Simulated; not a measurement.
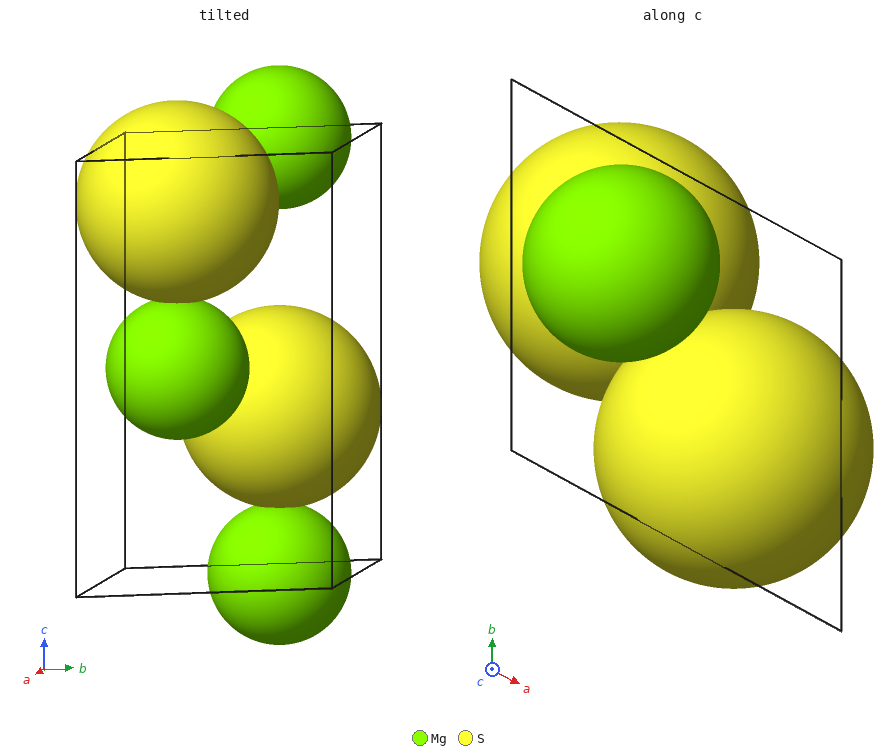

We look at a space-filling model of the crystal slightly off an axis and along the c axis. The lines enclose the unit cell; boundary atoms appear with their images.

MgS, a = 4.029 Å, b = 3.976 Å, c = 6.454 Å, α = 90.00°, β = 90.00°, γ = 118.71°. Strictly the space group is P2_1 (No. 4, within 0.01 Å). It is a distorted form of a primitive hexagonal structure, space group P6_3mc (No. 186) within 0.25 Å: wurtzite. The structure comes from a structure type filled with these elements by a generator (whether the compound takes this form wasn't checked). The cell was then strained or its atoms displaced on purpose. It went into a calculation with the program.

This one geometry was computed with an electronic-structure code (DFT, plane waves, PAW) at three levels of theory: HSE06, PBE and r2SCAN. It was relaxed with r2SCAN and then strained.

How does the band gap change with the level of theory?

Answer. PBE: a gap of 3.47 eV, direct; r2SCAN: a gap of 4.14 eV, direct; HSE06: a gap of 4.53 eV, direct.

Collect the results in a table.

Answer.
| level | cutoff (eV) | k-mesh of the run's cell | gap (eV) | pressure (GPa) |
| --- | --- | --- | --- | --- |
| HSE06 | 420 | 6×6×4 | 4.53 | 0.0 |
| PBE | 420 | 12×12×4 | 3.47 | 1.0 |
| r2SCAN | 500 | 12×12×4 | 4.14 | 0.0 |

Gaps are taken on the k-mesh, the band path or extra points of each run.

Wall time of the runs with 4 atoms in the input: PBE single point, 18 s; r2SCAN single point, 44 s; HSE06 single point, 3.5 min. They ran on 2 threads of Arm Neoverse V2. Launch command: `dft run input.yaml --threads 2 --pin off --max-ram 2211MiB --backend cpu --events-out ev --progress --plain --runs-dir out`. The times give a sense of scale, and aren't a controlled comparison. The hosts were shared, so the times are rough. The program was a development build.
